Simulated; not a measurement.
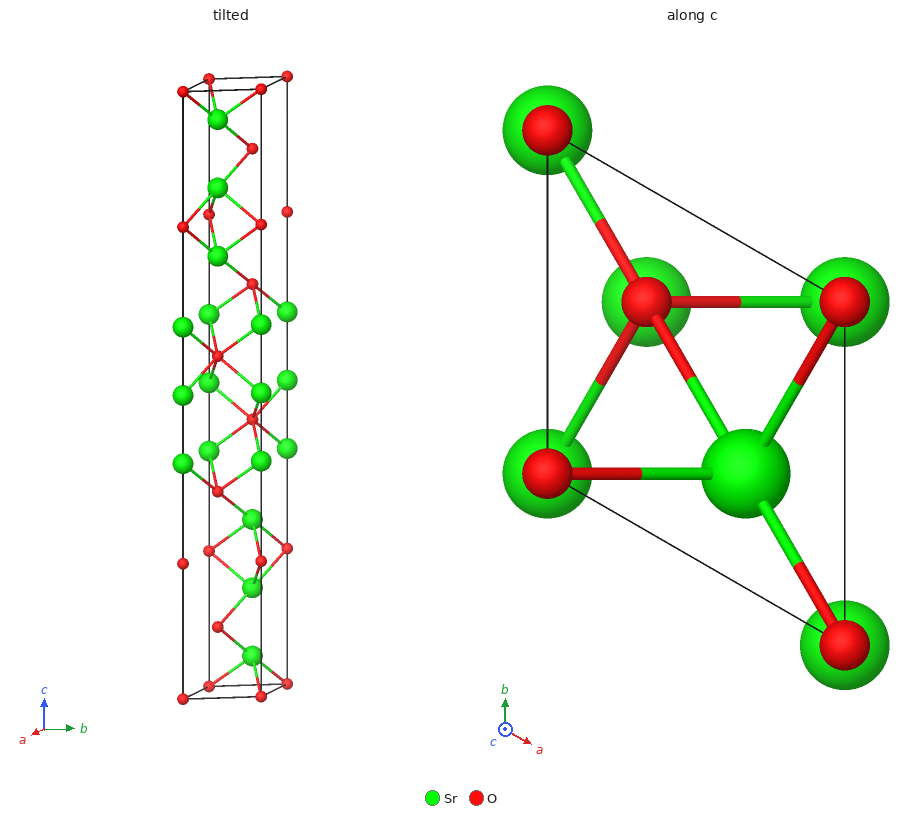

A ball-and-stick rendering, viewed slightly off an axis and along the c axis. The lines enclose the conventional unit cell; boundary atoms appear with their images. Cell: a = 3.61 Å, b = 3.61 Å, c = 27.98 Å, α = 90.00°, β = 90.00°, γ = 120.00°.

Provenance: a structure type filled with these elements by a generator (whether the compound takes this form wasn't checked). Earlier steps of the study may have refined or changed the cell and positions. An electronic-structure calculation with the program was run on it.

> Give a description of the structure.

The structure is one of SrO. The lattice is rhombohedral (trigonal R) and the space group R-3m (No. 166). Atoms per cell: 18 (9 Sr, 9 O). Each Sr has six O in an octahedral arrangement at about 2.6 Å. The coordination shell of O holds six Sr at about 2.6 Å. The bonds build a three-dimensional framework.

Theory: DFT PBE, scalar-relativistic, plane waves, PAW. Numerical settings: plane-wave cutoff 420 eV, k-points about 0.34 Å⁻¹ apart, Gaussian smearing of 0.02 eV, no spin polarisation.

> How large a gap does the method give, if there is one?

An insulator at this level, with a gap of 3.50 eV, indirect.

> How are the electrons shared out in a Bader analysis?

Sr +1.49 e; O -1.49 e.

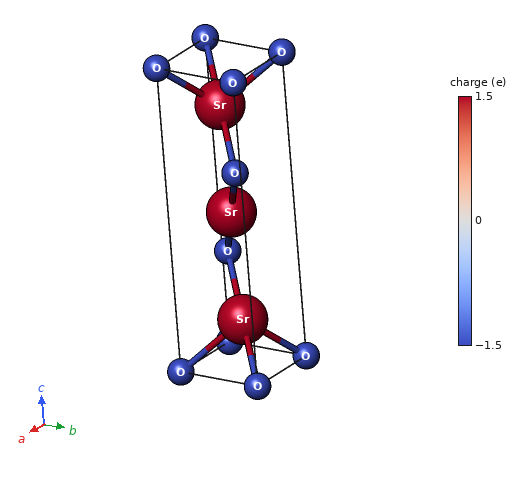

The atoms coloured by those charges. The run's cell of 6 atoms is drawn in a reduced setting, so axes and origin can differ from the first picture.

> Is the structure in equilibrium?

Yes. All forces vanish to within 0.01 eV/Å. The pressure is 0.0 GPa, close to zero.

Time and hardware: the PBE single point behind this (6 atoms in its input) needed 57 s of wall time on one thread of Arm Neoverse V1, with a peak memory of 0.46 GiB. The command was `dft run input.yaml --threads 1 --pin off --max-ram 2560MiB --backend cpu --events-out ev --progress --plain --runs-dir out`. The host was shared, so the time is rough. The program was a development build.
